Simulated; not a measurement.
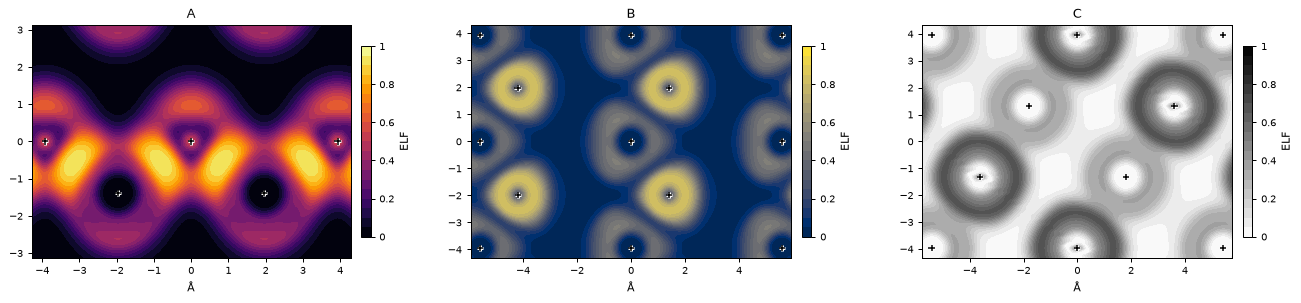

The electron localisation function of 3 systems, each on a plane through atoms (crosses mark nuclei in the plane).

Computed with DFT, HSE06, plane waves, PAW.

System 1: SiGe, the (100) plane of the conventional cell. Space group Pmma; started from the ordered alloy on diamond lattice prototype, which need not be the ambient phase.

```
CELL_PARAMETERS angstrom
3.92528 0.00000 0.00000
0.00000 3.93059 0.00000
0.00000 0.00000 5.53686
ATOMIC_POSITIONS crystal
Si 0.75000 0.00000 0.87999
Si 0.25000 0.00000 0.12001
Ge 0.25000 0.50000 0.36938
Ge 0.75000 0.50000 0.63062
```

System 2: PbO, the (11̄0) plane of the standardised cell. Space group R3m; started from the zincblende prototype, which need not be the ambient phase; changed on purpose from its base cell (shear 111 strain -0.3%).

```
Pb O
1.0
     5.59177   -0.00578   -0.00578
    -0.00578    5.59177   -0.00578
    -0.00578   -0.00578    5.59177
Pb O
4 4
Direct
  0.25000 0.25000 0.25000
  0.75000 0.75000 0.25000
  0.75000 0.25000 0.75000
  0.25000 0.75000 0.75000
  0.50022 0.00022 0.00022
  0.00022 0.50022 0.00022
  0.00022 0.00022 0.50022
  0.50022 0.50022 0.50022
```

System 3: SnTe, the (110) plane of the conventional cell. Space group R-3m; started from the rocksalt prototype, which need not be the ambient phase; changed on purpose from its base cell (epitaxial 111 strain +1.6%).

```yaml
crystal:
  lattice:
    - [3.24132, 0.00000, -3.24132]
    - [-3.24132, 3.24132, 0.00000]
    - [6.25761, 6.25761, 6.25761]
  atoms:
    - { symbol: Sn, position: [0.00000, 0.00000, 0.00000] }
    - { symbol: Sn, position: [0.66667, 0.33333, 0.33333] }
    - { symbol: Sn, position: [0.33333, 0.66667, 0.66667] }
    - { symbol: Te, position: [0.33333, 0.66667, 0.16667] }
    - { symbol: Te, position: [0.00000, 0.00000, 0.50000] }
    - { symbol: Te, position: [0.66667, 0.33333, 0.83333] }
```

**Which map belongs to which system?**

Panel A is system 1, SiGe: the plane holds Si and Ge. Si–Ge (2.40 Å): the ELF peaks at about 0.95 between the atoms (a covalent bond). Panel B is system 2, PbO: the plane holds Pb and O. Pb–O (2.42 Å): the ELF is about 0.15 at the midpoint: no localised pair shows between them. Panel C is system 3, SnTe: the plane holds Sn and Te. Sn–Te (3.20 Å): the ELF peaks at about 0.65 in the valence shell of Te, 1.3 Å from its nucleus, and drops to about 0.30 between the two atoms.

Run times: 3 timed runs behind this (HSE06 single point; inputs of 2 to 4 atoms) took 35 s to 2.7 min of wall time each, on 2 to 4 threads of Arm Neoverse N1 or Intel Xeon 6975P-C (Granite Rapids). Launch command of the longest: `dft run input.yaml --threads 2 --pin off --max-ram 2211MiB --backend cpu --events-out ev --progress --plain --runs-dir out`. The hosts were shared, so the times are rough. The program was a development build.
